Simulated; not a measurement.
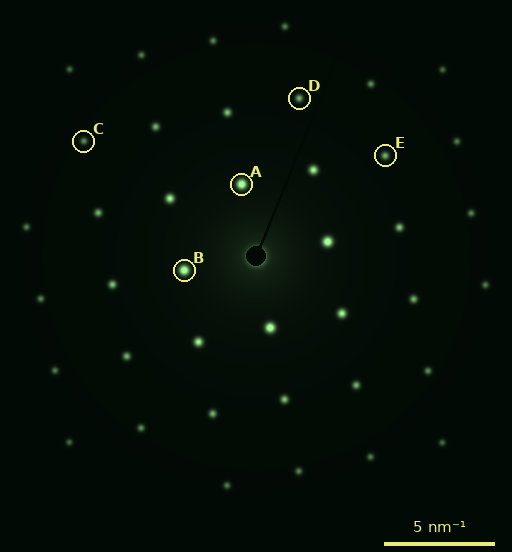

The pattern is a kinematic simulation for 80 kV electrons (no multiple scattering; isotropic B = 0.8 Å²). The zone axis points towards the electron source and the pattern is seen from the source side.

Crystal: Ca, space group Im-3m (No. 229), a = 4.229 Å. Structure: the input geometry of an electronic-structure calculation (not necessarily at equilibrium); the starting structure was generated, so it need not be a known form of this composition.

```csv
atom,site,symmetry,x,y,z
Ca,2a,m-3m,0.0000,0.0000,0.0000
```

Spot A is indexed -1 -1 0 and spot B 1 -1 0.

**Give hkl for C, D, E.**

C = 2A + 2B = 0 -4 0 (d = 1.057 Å). D = 2A − B = -3 -1 0 (d = 1.337 Å). E = A − 2B = -3 1 0 (d = 1.337 Å).

**Give [uvw].**

The cross product of A and B is parallel to [001]; every spot obeys hu + kv + lw = 0.

**What are the spacings of A and B and the angle between them?**

d(A) = 2.990 Å, d(B) = 2.990 Å, and the angle is 90.0°.

The calculation behind this took 1.6 s (wall time) on 2 threads (processor not recorded). The program was a development build.
